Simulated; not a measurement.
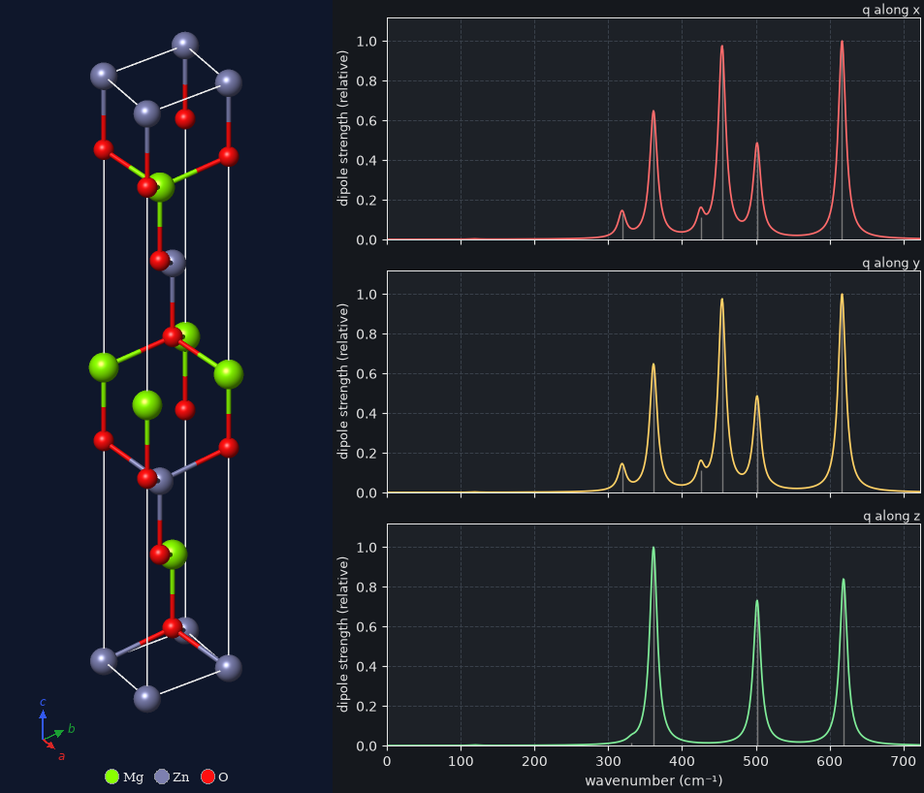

The picture above shows the polar optical modes, transverse and longitudinal, for each direction of approach to the zone centre for MgZnO₂, space group R3m (No. 160) (cell built by us, not taken from a database). Lines are broadened by Lorentzians of 12 cm⁻¹ full width; each panel is scaled to its strongest line. The conventional cell is drawn beside the plot.

Starting cell:
```yaml
crystal:
  lattice:
    - [1.63441, 0.94362, 5.29837]
    - [-1.63441, 0.94362, 5.29837]
    - [0.00000, -1.88725, 5.29837]
  atoms:
    - { symbol: Mg, position: [0.49860, 0.49860, 0.49860] }
    - { symbol: Zn, position: [0.00087, 0.00087, 0.00087] }
    - { symbol: O, position: [0.12643, 0.12643, 0.12643] }
    - { symbol: O, position: [0.62410, 0.62410, 0.62410] }
```

Computed with an electronic-structure code: optical phonons of an insulator on the approach to the zone centre along x, y and z with the field of polar modes, imaginary frequencies are negative; plane waves with PAW datasets. Level: PBE, no spin polarisation.

| setting | value |
| --- | --- |
| wave cutoff | 420 eV |
| k mesh | 12×12×12 |
| occupations | fixed |
| pressure | 0 GPa |

Question: Where do the polar lines stronger than 2 % of the strongest lie for each direction?

Answer: Along x the polar lines lie at 318.6, 361.3, 425.1, 454.2, 501.7, 616.9 cm⁻¹; along y the polar lines lie at 318.6, 361.3, 425.1, 454.2, 501.7, 616.9 cm⁻¹; along z the polar lines lie at 361.3, 501.7, 618.9 cm⁻¹.

Run time: the PBE phonon run behind this took 19 min of wall time on one thread of Intel Xeon at 2.7 GHz, with a peak memory of 1.9 GiB. The command was `dft run input.yaml --threads 1 --pin off --max-ram 2560MiB --backend cpu --events-out ev --progress --plain --runs-dir out`. The host was shared, so the time is rough. The program was a development build.
